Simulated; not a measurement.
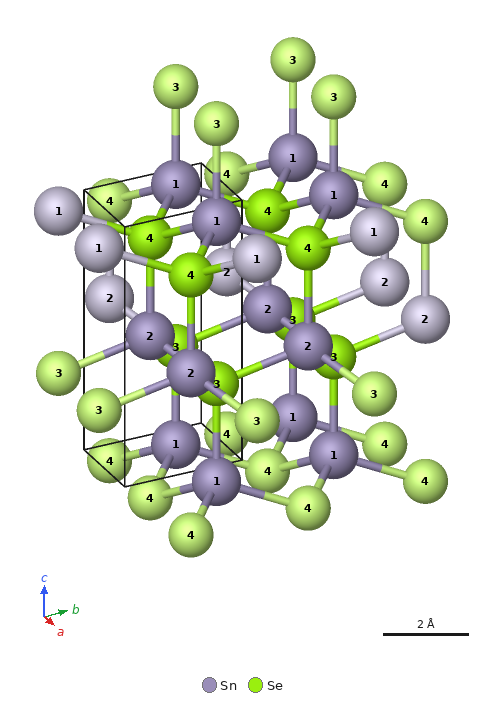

The structure as given in the input (ball-and-stick view of the cell of the calculation, repeated 2 × 2 × 1, seen slightly off an axis; neighbours outside the cell are drawn fainter; atoms are numbered from 1 in the order of the input). An atom can appear more than once, as a periodic image. Near neighbours in the periodic cell (some may lie outside the picture): Sn has 4 Se at 2.37 Å; Se has 4 Sn at 2.37 Å.

SnSe: geometry relaxation (part 1 of 3)

The run: geometry relaxation of SnSe (P6₃mc, 4 atoms in the cell). Method and program: DFT, PBE, PAW with the program's default frozen-core files, scalar-relativistic, no spin polarisation.

The structure was built on a prototype by a generator; it need not be a known phase. Its volume is 0.73 times that of the source entry. It belongs to a series of runs on one base structure; here: wurtzite relaxed under pressure, PAW files. Figures and captions count atoms from 1; the log counts them from 0 in places.

### The program's output
```
Engine: dft, aarch64-unknown-linux-gnu
Pseudopotentials: kind: paw
Pseudopotential: Sn, paw, valence charge 14, recommended cutoff 420 eV (normal), Sn.paw
Pseudopotential: Se, paw, valence charge 16, recommended cutoff 420 eV (normal), Se.paw
Functional definition: PBE
  parameter kappa = 0.804
  parameter beta = 0.06672455060314922
  exchange = pbe_x(kappa = kappa, mu = beta*pi^2/3)
  correlation = pbe_c(beta = beta)
Crystal: 4 atoms, lattice volume = 81.824 Å³
Basis set: ecut = 420 eV, 1641 PW (Γ), exchange–correlation on 54×54×90 points (8 copies of the dense FFT grid, shifted against one another)
Bands: 36, of which v1, the nominal top of the filled ones, is band 30 counted from 1 (29 counted from 0)
Symmetry: 12 space group operations
Space group: P63mc (ITA 186), of the structure as read, at distance tolerance 4.3e-5 Å
k-points: 42 of 500 (time reversal used)
Non-local potential: Sn, projectors of the file, l = 0: 2, l = 1: 2, l = 2: 2, l = 3: 2
Non-local potential: Se, projectors of the file, l = 0: 2, l = 1: 2, l = 2: 3, l = 3: 1
PAW form: soft (Blöchl's): semilocal exchange-correlation on the pseudo side does not see the compensation charge
PAW one-centre angular grid: Sn, 590 points (default); XC on 64 Gauss nodes
PAW one-centre angular grid: Se, 590 points (default); XC on 64 Gauss nodes
Initial density: superposition of atomic densities (neutral atoms: chi_scale 0, normalization atom), corrected by the library's trained network
Initial wavefunctions: pseudopotential atomic-orbital guess
Functional: x = pbe(κ = 0.804, μ = 0.2195149727645171), c = pbe(β = 0.06672455060314922)
SCF iter   1: F=—  HF=-22978.942936 eV  |F-HF|=—  |Δ(HF+E_count)|=         —  Δρ=4.20e-3  dr2=2.12e-2  ethr=1.77e-3  ⟨swp⟩=7.1  Hψ=6932  notcnv=0
preconditioner: auto → Kerker (q_TF=auto, 2.591 Å⁻¹)  [metal: Δε(μ)=0.023 eV  Ē_g=18.295 eV  σ=0.100 eV  W_gap=0.06  n_scr=22 (ndim 8)  ℏωp=26.0 eV  f_vac=0.007  D(μ)=2.03/eV (n_scr^D=10)]
SCF iter   2: F=—  HF=-22978.940307 eV  |F-HF|=—  |Δ(HF+E_count)|=   2.63e-3  Δρ=2.84e-3  dr2=9.71e-3  ethr=3.54e-5  ⟨swp⟩=1.4  Hψ=1882  notcnv=0
SCF iter   3: F=—  HF=-22978.939798 eV  |F-HF|=—  |Δ(HF+E_count)|=   5.09e-4  Δρ=7.76e-4  dr2=8.22e-4  ethr=1.62e-5  ⟨swp⟩=2.0  Hψ=1844  notcnv=0
SCF iter   4: F=—  HF=-22978.939916 eV  |F-HF|=—  |Δ(HF+E_count)|=   1.17e-4  Δρ=3.38e-4  dr2=1.52e-4  ethr=1.37e-6  ⟨swp⟩=2.0  Hψ=2761  notcnv=0
SCF iter   5: F=—  HF=-22978.939939 eV  |F-HF|=—  |Δ(HF+E_count)|=   2.34e-5  Δρ=1.36e-4  dr2=2.55e-5  ethr=2.53e-7  ⟨swp⟩=2.0  Hψ=2778  notcnv=0
SCF iter   6: F=—  HF=-22978.939940 eV  |F-HF|=—  |Δ(HF+E_count)|=   1.46e-6  Δρ=5.36e-5  dr2=2.68e-6  ethr=4.26e-8  ⟨swp⟩=2.0  Hψ=2778  notcnv=0
SCF iter   7: F=—  HF=-22978.939941 eV  |F-HF|=—  |Δ(HF+E_count)|=   3.52e-7  Δρ=1.09e-5  dr2=1.21e-7  ethr=4.47e-9  ⟨swp⟩=2.0  Hψ=2781  notcnv=0
SCF iter   8: F=-22978.939941 eV  HF=-22978.939941 eV  |F-HF|=5.48e-9  |Δ(HF+E_count)|=   7.84e-9  Δρ=4.63e-6  dr2=2.66e-8  ethr=1.67e-10  ⟨swp⟩=6.0  Hψ=6496  notcnv=0
SCF 1 converged in 8 iterations: F = -22978.939941 eV  dr2 = 2.66e-8
  greatest PAW one-centre occupation: 1.000 electrons in one spin orbital (limit 2), on the Se atom at site 3 (counted from 0), in its partial waves of l = 2
relax step   1: F+E_penalty+E_count = -22978.93994073 eV  Δ(F+E_penalty+E_count) = +0.000e0 eV  max|allowed force component| = 3.204e-1 eV/Å  Δτ_max = 0.0000 Å  P = +64.077 GPa  Ω = 81.824 Å³  (8 SCF iters, dr2 threshold 1.00e-7 eV, accepted)
Crystal: 4 atoms, lattice volume = 94.284 Å³
Basis set: ecut = 420 eV, 1811 PW (Γ), exchange–correlation on 54×54×90 points (8 copies of the dense FFT grid, shifted against one another)
Initial density: handed on by an earlier stage of this run
Initial wavefunctions: those handed on with the density
iter 1 solved again at ethr=3.54e-5 eV; its pass at ethr=3.10e-3 eV (dr2=2.12e-2 eV) is discarded
SCF iter   1: F=—  HF=-22982.813529 eV  |F-HF|=—  |Δ(HF+E_count)|=         —  Δρ=5.79e-3  dr2=2.10e-2  ethr=3.54e-5  ⟨swp⟩=1.9  Hψ=9210  notcnv=0
preconditioner: auto → Kerker (q_TF=auto, 2.530 Å⁻¹)  [metal: Δε(μ)=0.098 eV  Ē_g=17.580 eV  σ=0.100 eV  W_gap=0.24  n_scr=22 (ndim 8)  ℏωp=24.2 eV  f_vac=0.008  D(μ)=1.42/eV (n_scr^D=2)]
SCF iter   2: F=—  HF=-22982.813914 eV  |F-HF|=—  |Δ(HF+E_count)|=   3.85e-4  Δρ=3.59e-3  dr2=8.92e-3  ethr=3.49e-5  ⟨swp⟩=1.0  Hψ=1512  notcnv=0
SCF iter   3: F=—  HF=-22982.814115 eV  |F-HF|=—  |Δ(HF+E_count)|=   2.01e-4  Δρ=5.25e-4  dr2=3.37e-4  ethr=1.49e-5  ⟨swp⟩=2.0  Hψ=2122  notcnv=0
SCF iter   4: F=—  HF=-22982.814032 eV  |F-HF|=—  |Δ(HF+E_count)|=   8.26e-5  Δρ=3.73e-4  dr2=2.05e-4  ethr=5.62e-7  ⟨swp⟩=2.0  Hψ=2772  notcnv=0
SCF iter   5: F=—  HF=-22982.814177 eV  |F-HF|=—  |Δ(HF+E_count)|=   1.45e-4  Δρ=1.23e-4  dr2=2.73e-5  ethr=3.42e-7  ⟨swp⟩=2.0  Hψ=1832  notcnv=0
SCF iter   6: F=—  HF=-22982.814192 eV  |F-HF|=—  |Δ(HF+E_count)|=   1.51e-5  Δρ=2.52e-5  dr2=9.60e-7  ethr=4.54e-8  ⟨swp⟩=2.6  Hψ=2768  notcnv=0
SCF iter   7: F=-22982.814193 eV  HF=-22982.814193 eV  |F-HF|=1.99e-8  |Δ(HF+E_count)|=   3.40e-7  Δρ=8.11e-6  dr2=1.13e-7  ethr=6.67e-10  ⟨swp⟩=7.1  Hψ=7097  notcnv=0
SCF 2 converged in 7 iterations: F = -22982.814193 eV  dr2 = 1.13e-7
  greatest PAW one-centre occupation: 1.000 electrons in one spin orbital (limit 2), on the Se atom at site 2 (counted from 0), in its partial waves of l = 2
relax step   2: F+E_penalty+E_count = -22982.81419271 eV  Δ(F+E_penalty+E_count) = -3.874e0 eV  max|allowed force component| = 8.361e-2 eV/Å  Δτ_max = 0.0096 Å  P = +38.068 GPa  Ω = 94.284 Å³  energy of the carried Pulay correction = -6.799e-3 eV  (7 SCF iters, dr2 threshold 4.00e-7 eV, accepted)
[... from here on the SCF iterations and repeated set-up lines of each step are left out, up to the last step ...]
SCF 3 converged in 6 iterations: F = -22982.021431 eV  dr2 = 3.06e-7
relax step   3: F+E_penalty+E_count = -22982.02143119 eV  Δ(F+E_penalty+E_count) = +7.928e-1 eV  max|allowed force component| = 1.481e-1 eV/Å  Δτ_max = 0.0037 Å  P = +43.247 GPa  Ω = 91.140 Å³  energy of the carried Pulay correction = -5.175e-3 eV  (6 SCF iters, dr2 threshold 4.00e-7 eV, accepted)
SCF 4 converged in 7 iterations: F = -22981.742424 eV  dr2 = 1.38e-7
relax step   4: F+E_penalty+E_count = -22981.74242422 eV  Δ(F+E_penalty+E_count) = +2.790e-1 eV  max|allowed force component| = 5.277e-1 eV/Å  Δτ_max = 0.0378 Å  P = +45.174 GPa  Ω = 89.607 Å³  energy of the carried Pulay correction = -4.363e-3 eV  (7 SCF iters, dr2 threshold 4.00e-7 eV, accepted)
SCF 5 converged in 7 iterations: F = -22982.000635 eV  dr2 = 1.50e-7
relax step   5: F+E_penalty+E_count = -22982.00063538 eV  Δ(F+E_penalty+E_count) = -2.582e-1 eV  max|allowed force component| = 8.615e-1 eV/Å  Δτ_max = 0.0582 Å  P = +44.550 GPa  Ω = 88.327 Å³  energy of the carried Pulay correction = -3.672e-3 eV  (7 SCF iters, dr2 threshold 4.00e-7 eV, accepted)
SCF 6 converged in 7 iterations: F = -22982.419920 eV  dr2 = 1.04e-7
relax step   6: F+E_penalty+E_count = -22982.41991950 eV  Δ(F+E_penalty+E_count) = -4.193e-1 eV  max|allowed force component| = 1.241e0 eV/Å  Δτ_max = 0.0494 Å  P = +43.851 GPa  Ω = 85.757 Å³  energy of the carried Pulay correction = -2.255e-3 eV  (7 SCF iters, dr2 threshold 4.00e-7 eV, accepted)
SCF 7 converged in 7 iterations: F = -22982.931665 eV  dr2 = 1.54e-7
relax step   7: F+E_penalty+E_count = -22982.93166527 eV  Δ(F+E_penalty+E_count) = -5.117e-1 eV  max|allowed force component| = 1.065e0 eV/Å  Δτ_max = 0.0436 Å  P = +43.496 GPa  Ω = 82.445 Å³  energy of the carried Pulay correction = -3.631e-4 eV  (7 SCF iters, dr2 threshold 4.00e-7 eV, accepted)
SCF 8 converged in 7 iterations: F = -22983.196172 eV  dr2 = 1.74e-7
relax step   8: F+E_penalty+E_count = -22983.19617233 eV  Δ(F+E_penalty+E_count) = -2.645e-1 eV  max|allowed force component| = 2.585e-1 eV/Å  Δτ_max = 0.0403 Å  P = +43.612 GPa  Ω = 78.944 Å³  energy of the carried Pulay correction = +1.721e-3 eV  (7 SCF iters, dr2 threshold 4.00e-7 eV, accepted)
SCF 9 converged in 7 iterations: F = -22982.842413 eV  dr2 = 1.26e-7
relax step   9: F+E_penalty+E_count = -22982.84241317 eV  Δ(F+E_penalty+E_count) = +3.538e-1 eV  max|allowed force component| = 5.171e-1 eV/Å  Δτ_max = 0.0349 Å  P = +45.224 GPa  Ω = 74.963 Å³  energy of the carried Pulay correction = +4.205e-3 eV  (7 SCF iters, dr2 threshold 4.00e-7 eV, accepted)
SCF 10 converged in 7 iterations: F = -22982.951251 eV  dr2 = 3.82e-8
relax step  10: F+E_penalty+E_count = -22982.95125071 eV  Δ(F+E_penalty+E_count) = -1.088e-1 eV  max|allowed force component| = 5.005e-1 eV/Å  Δτ_max = 0.0039 Å  P = +40.002 GPa  Ω = 74.698 Å³  energy of the carried Pulay correction = +4.375e-3 eV  (7 SCF iters, dr2 threshold 4.00e-7 eV, accepted)
SCF 11 converged in 7 iterations: F = -22982.306949 eV  dr2 = 1.74e-8
relax step  11: F+E_penalty+E_count = -22982.30694925 eV  Δ(F+E_penalty+E_count) = +6.443e-1 eV  max|allowed force component| = 3.064e-1 eV/Å  Δτ_max = 0.0145 Å  P = +45.011 GPa  Ω = 72.129 Å³  energy of the carried Pulay correction = +6.052e-3 eV  (7 SCF iters, dr2 threshold 4.00e-7 eV, accepted)
SCF 12 converged in 7 iterations: F = -22982.212389 eV  dr2 = 8.81e-8
relax step  12: F+E_penalty+E_count = -22982.21238906 eV  Δ(F+E_penalty+E_count) = +9.456e-2 eV  max|allowed force component| = 9.592e-3 eV/Å  Δτ_max = 0.0101 Å  P = +44.502 GPa  Ω = 71.741 Å³  energy of the carried Pulay correction = +6.310e-3 eV  (7 SCF iters, dr2 threshold 4.00e-7 eV, accepted)
SCF 13 converged in 7 iterations: F = -22982.097592 eV  dr2 = 6.56e-8
relax step  13: F+E_penalty+E_count = -22982.09759172 eV  Δ(F+E_penalty+E_count) = +1.148e-1 eV  max|allowed force component| = 1.906e-2 eV/Å  Δτ_max = 0.0062 Å  P = +44.269 GPa  Ω = 71.292 Å³  energy of the carried Pulay correction = +6.610e-3 eV  (7 SCF iters, dr2 threshold 4.00e-7 eV, accepted)
SCF 14 converged in 7 iterations: F = -22981.886528 eV  dr2 = 4.06e-8
relax step  14: F+E_penalty+E_count = -22981.88652849 eV  Δ(F+E_penalty+E_count) = +2.111e-1 eV  max|allowed force component| = 2.569e-2 eV/Å  Δτ_max = 0.0093 Å  P = +44.445 GPa  Ω = 70.431 Å³  energy of the carried Pulay correction = +7.191e-3 eV  (7 SCF iters, dr2 threshold 4.00e-7 eV, accepted)
SCF 15 converged in 7 iterations: F = -22981.402579 eV  dr2 = 4.16e-8
relax step  15: F+E_penalty+E_count = -22981.40257884 eV  Δ(F+E_penalty+E_count) = +4.839e-1 eV  max|allowed force component| = 1.265e-1 eV/Å  Δτ_max = 0.0200 Å  P = +45.066 GPa  Ω = 68.564 Å³  energy of the carried Pulay correction = +8.474e-3 eV  (7 SCF iters, dr2 threshold 4.00e-7 eV, accepted)
SCF 16 converged in 6 iterations: F = -22981.741474 eV  dr2 = 3.57e-7
relax step  16: F+E_penalty+E_count = -22981.74147419 eV  Δ(F+E_penalty+E_count) = -3.389e-1 eV  max|allowed force component| = 8.812e-2 eV/Å  Δτ_max = 0.0116 Å  P = +43.279 GPa  Ω = 69.790 Å³  energy of the carried Pulay correction = +7.628e-3 eV  (6 SCF iters, dr2 threshold 4.00e-7 eV, accepted)
SCF 17 converged in 6 iterations: F = -22981.560944 eV  dr2 = 2.47e-7
relax step  17: F+E_penalty+E_count = -22981.56094373 eV  Δ(F+E_penalty+E_count) = +1.805e-1 eV  max|allowed force component| = 8.350e-3 eV/Å  Δτ_max = 0.0056 Å  P = +44.321 GPa  Ω = 69.115 Å³  energy of the carried Pulay correction = +8.092e-3 eV  (6 SCF iters, dr2 threshold 4.00e-7 eV, accepted)
SCF 18 converged in 4 iterations: F = -22981.601566 eV  dr2 = 9.41e-8
relax step  18: F+E_penalty+E_count = -22981.60156604 eV  Δ(F+E_penalty+E_count) = -4.062e-2 eV  max|allowed force component| = 1.107e-3 eV/Å  Δτ_max = 0.0001 Å  P = +43.841 GPa  Ω = 69.263 Å³  energy of the carried Pulay correction = +7.990e-3 eV  (4 SCF iters, dr2 threshold 3.13e-7 eV, accepted)
SCF 19 converged in 3 iterations: F = -22981.592187 eV  dr2 = 1.98e-8
relax step  19: F+E_penalty+E_count = -22981.59218736 eV  Δ(F+E_penalty+E_count) = +9.379e-3 eV  max|allowed force component| = 1.582e-3 eV/Å  Δτ_max = 0.0001 Å  P = +44.016 GPa  Ω = 69.228 Å³  energy of the carried Pulay correction = +8.014e-3 eV  (3 SCF iters, dr2 threshold 1.82e-7 eV, accepted)
SCF 20 converged in 9 iterations: F = -22982.165417 eV  dr2 = 7.02e-12
relax step  20: F+E_penalty+E_count = -22982.16541739 eV  Δ(F+E_penalty+E_count) = -5.732e-1 eV  max|allowed force component| = 2.993e-2 eV/Å  Δτ_max = 0.0000 Å  P = +51.690 GPa  Ω = 69.228 Å³  stress off target by 2.24e1 GPa  SCF on the basis re-selected at this cell (its energy is not comparable with the rows above)  (9 SCF iters)
SCF 21 converged in 6 iterations: F = -22982.445247 eV  dr2 = 1.85e-7
relax step  21: F+E_penalty+E_count = -22982.44524676 eV  Δ(F+E_penalty+E_count) = -2.798e-1 eV  max|allowed force component| = 5.567e-2 eV/Å  Δτ_max = 0.0102 Å  P = +48.652 GPa  Ω = 69.439 Å³  energy of the carried Pulay correction = -2.993e-4 eV  (6 SCF iters, dr2 threshold 4.00e-7 eV, accepted)
SCF 22 converged in 7 iterations: F = -22982.631778 eV  dr2 = 1.18e-7
relax step  22: F+E_penalty+E_count = -22982.63177843 eV  Δ(F+E_penalty+E_count) = -1.865e-1 eV  max|allowed force component| = 2.624e-1 eV/Å  Δτ_max = 0.0138 Å  P = +47.170 GPa  Ω = 69.490 Å³  energy of the carried Pulay correction = -5.491e-4 eV  (7 SCF iters, dr2 threshold 4.00e-7 eV, accepted)
SCF 23 converged in 7 iterations: F = -22982.702783 eV  dr2 = 1.19e-7
relax step  23: F+E_penalty+E_count = -22982.70278317 eV  Δ(F+E_penalty+E_count) = -7.100e-2 eV  max|allowed force component| = 2.499e-2 eV/Å  Δτ_max = 0.0235 Å  P = +47.450 GPa  Ω = 69.318 Å³  energy of the carried Pulay correction = -6.815e-4 eV  (7 SCF iters, dr2 threshold 4.00e-7 eV, accepted)
SCF 24 converged in 6 iterations: F = -22983.089281 eV  dr2 = 5.99e-8
relax step  24: F+E_penalty+E_count = -22983.08928118 eV  Δ(F+E_penalty+E_count) = -3.865e-1 eV  max|allowed force component| = 1.149e-1 eV/Å  Δτ_max = 0.0063 Å  P = +43.090 GPa  Ω = 70.680 Å³  energy of the carried Pulay correction = -1.505e-3 eV  (6 SCF iters, dr2 threshold 4.00e-7 eV, accepted)
SCF 25 converged in 4 iterations: F = -22983.003999 eV  dr2 = 3.96e-7
```

Run time: the run behind this (4 atoms in its input) needed 6.1 min of wall time on one thread of Arm Neoverse V2, with a peak memory of 0.39 GiB. Launch command: `dft run input.yaml --threads 1 --pin off --max-ram 3584MiB --backend cpu --events-out ev --progress --plain --runs-dir out`. The host was shared with other jobs. The program was a development build.
